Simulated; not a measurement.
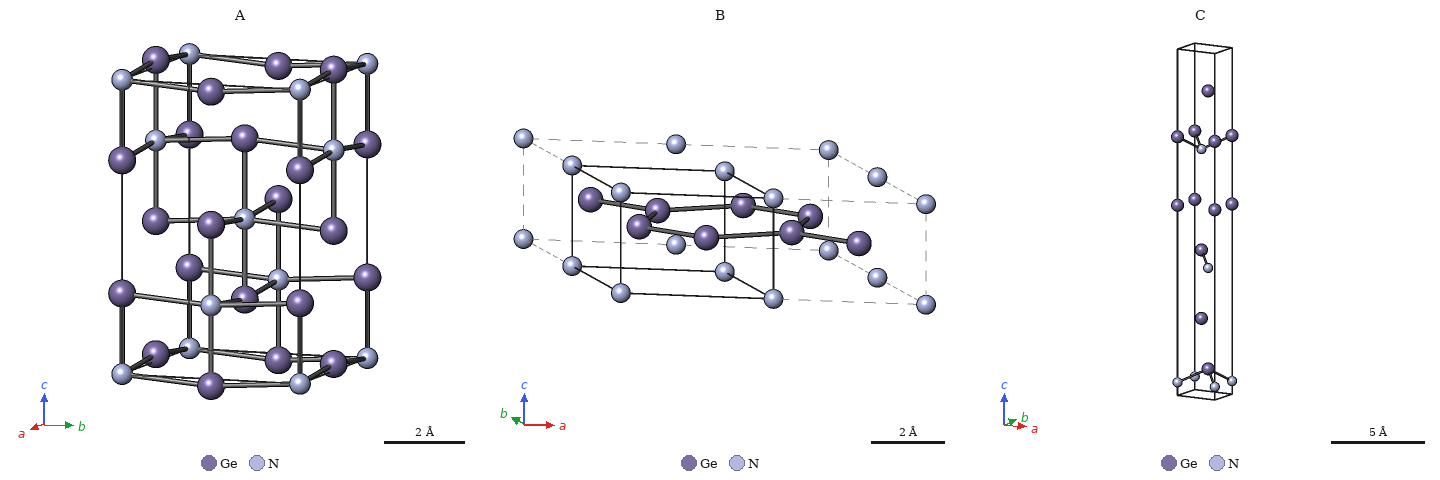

Three structures of Ge2N, each relaxed to rest (conventional cells in solid outline, small ones repeated, each panel with its own scale). Method: DFT PBE, scalar-relativistic, plane waves, PAW, without spin polarisation.

**Give the type and space group of each panel.**

A: 12 atoms a cell on a body-centred tetragonal lattice, I4_1/amd; B: AlB₂ type, P6/mmm; C: 9 atoms a cell on a rhombohedral (trigonal R) lattice, R3m.

**Rank them by energy, lowest first.**

C, then A (+185 meV/atom) and B (+1164 meV/atom), energies at zero smearing.

**Collect the results in a table.**

| panel | structure | E − E(lowest) (meV/atom) | volume (Å³/atom) | gap (eV) |
| --- | --- | --- | --- | --- |
| C | R3m | 0 | 16.3 | metal |
| A | I4_1/amd | 185 | 14.3 | metal |
| B | P6/mmm | 1164 | 15.1 | metal |

Some of these may be structure types tried for this composition rather than known phases, and the most stable form need not be among them. Gaps are taken on the k-mesh, the band path or extra points of each run.

Timing: 3 timed runs behind this (PBE cell relaxation; inputs of 3 to 6 atoms) took 85 s to 7.3 min of wall time each, on one thread of Arm Neoverse V1. The hosts were shared with other jobs. The program was a development build.
